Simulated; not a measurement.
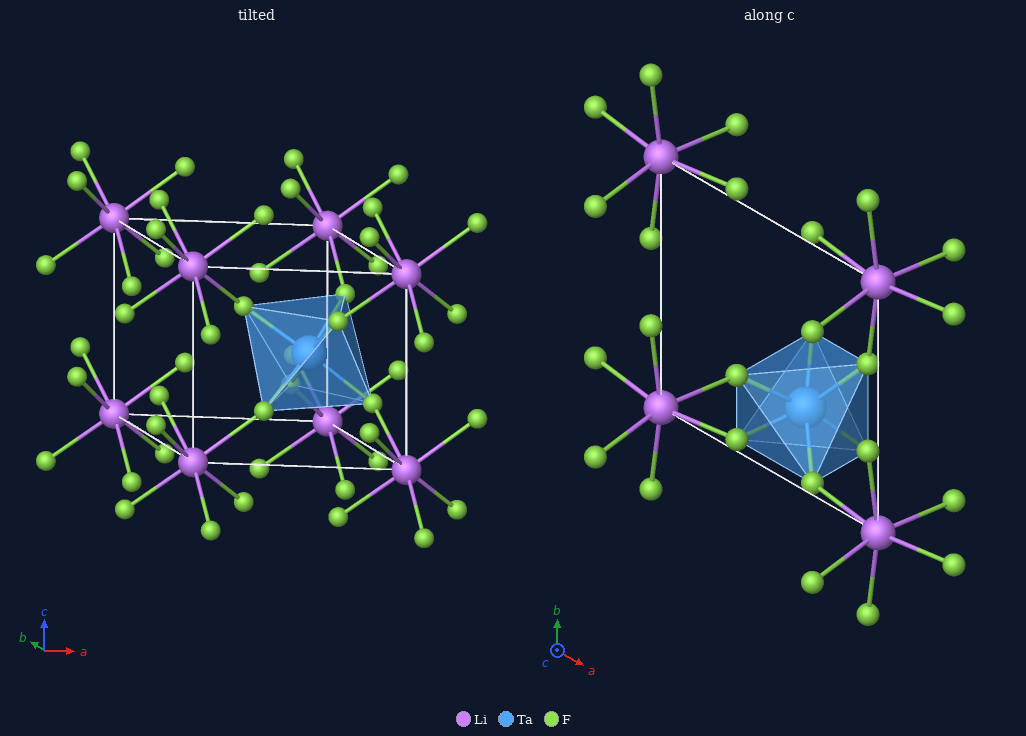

The crystal in a polyhedral representation, seen slightly off an axis and along the c axis. One conventional unit cell is framed, with atoms on its boundary repeated. Some atoms of the next cells are drawn as well.

LiTaF6, space group P312 (No. 149), a = 5.131 Å, b = 5.131 Å, c = 4.796 Å, α = 90.00°, β = 90.00°, γ = 120.00°. The initial geometry was a structure type filled with these elements by a generator (whether the compound takes this form wasn't checked). Earlier steps of the study may have refined or changed the cell and positions. The program was used for an electronic-structure calculation on it.

This one geometry was computed with an electronic-structure code (DFT, plane waves, PAW) at four levels of theory: PBE, PBEsol, PBE with spin-orbit coupling and r2SCAN.

Q: Which level gives the highest pressure at this volume, and what does that say about its equilibrium volume?

A: Highest: PBE (0.0 GPa) and PBE with spin-orbit coupling (-0.1 GPa), which points to the largest equilibrium volume. Lowest, with the smallest volume: r2SCAN (-4.1 GPa). Levels within 0.5 GPa of each other can't be told apart.

Q: How does the band gap change with the level of theory?

A: PBE with spin-orbit coupling: a gap of 6.19 eV, indirect; PBEsol: a gap of 6.28 eV, indirect; PBE: a gap of 6.34 eV, indirect; r2SCAN: a gap of 6.87 eV, indirect.

Q: Collect the results in a table.

A:
| level | cutoff (eV) | k-mesh of the run's cell | gap (eV) | pressure (GPa) |
| --- | --- | --- | --- | --- |
| PBE | 420 | 6×6×6 | 6.34 | 0.0 |
| PBEsol | 420 | 6×6×6 | 6.28 | -3.2 |
| PBE with spin-orbit coupling | 420 | 6×6×6 | 6.19 | -0.1 |
| r2SCAN | 500 | 6×6×6 | 6.87 | -4.1 |

Gaps are taken on the k-mesh or band path of each run.

Wall time of the runs with 8 atoms in the input: PBEsol single point, 47 s; PBE single point, 48 s; r2SCAN single point, 68 s; PBE single point with spin-orbit coupling, 74 s. They ran on 4 threads of Arm Neoverse V1. Launch command: `dft run input.yaml --threads 4 --pin off --max-ram 8192MiB --backend cpu --events-out ev --progress --plain --runs-dir out`. Each time covers all that its run computed. The hosts were shared, and the program was a development build.
